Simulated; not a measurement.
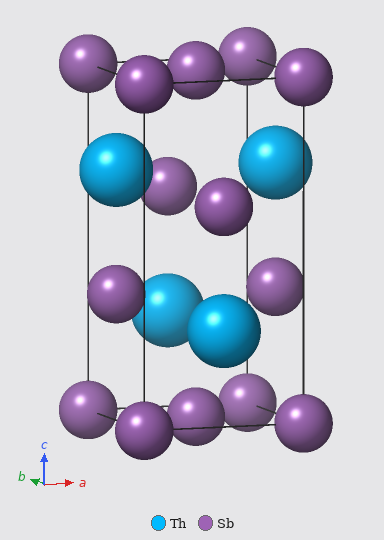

The image is a spheres-only drawing of a crystal, viewed slightly off an axis. The simulation cell is drawn as a box.

```yaml
crystal:
  lattice:
    - [4.42316, 0.00000, 0.00000]
    - [0.00000, 4.42316, 0.00000]
    - [0.00000, 0.00000, 9.14975]
  atoms:
    - { symbol: Th, position: [0.50000, 0.00000, 0.27697] }
    - { symbol: Th, position: [0.00000, 0.50000, 0.72303] }
    - { symbol: Sb, position: [0.50000, 0.00000, 0.63553] }
    - { symbol: Sb, position: [0.00000, 0.50000, 0.36447] }
    - { symbol: Sb, position: [0.00000, 0.00000, 0.00000] }
    - { symbol: Sb, position: [0.50000, 0.50000, 0.00000] }
```

Level of theory and settings: DFT PBE, scalar-relativistic, plane waves, PAW, a basis cut at 420 eV, a 6×6×4 k-point grid, Gaussian smearing of 0.05 eV, no spin polarisation.

### What are the atomic charges by Bader's partition?

Th +1.61 e; Sb -1.10 to -0.51 e.

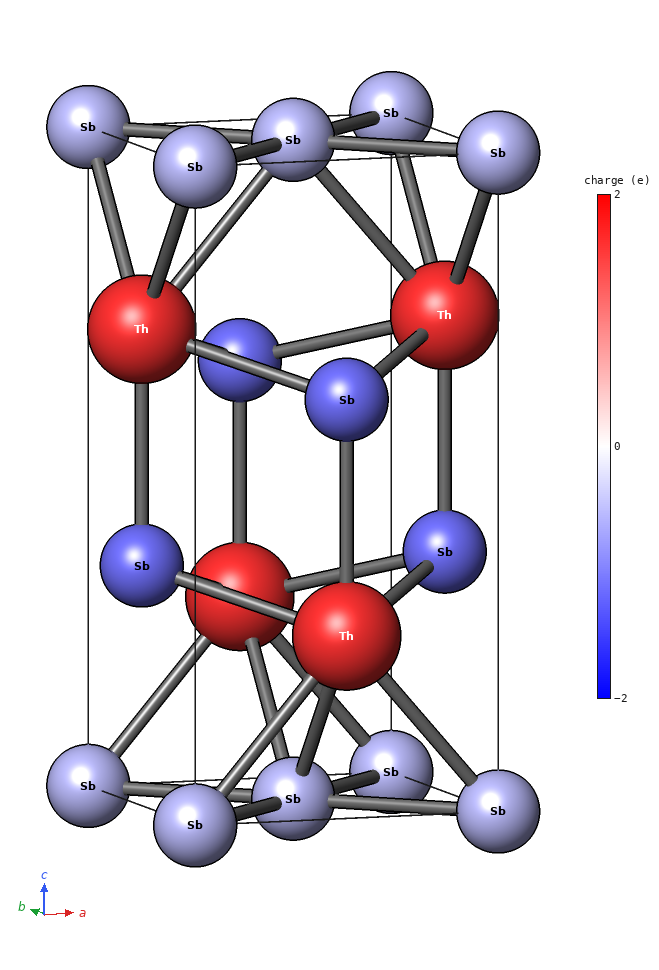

The atoms coloured by those charges.

It goes back to a structure type known for this compound. Earlier steps of the study may have refined or changed the cell and positions. It was run through an electronic-structure code as a DFT input.

Timing: a run of the PBE single point behind this (6 atoms in its input) took 34 s of wall time on 4 threads of Arm Neoverse V1, with a peak memory of 1.1 GiB. The command was `dft run input.yaml --threads 4 --pin off --max-ram 8192MiB --backend cpu --events-out ev --progress --plain --runs-dir out`. The host was shared, so the time is rough. The program was a development build.
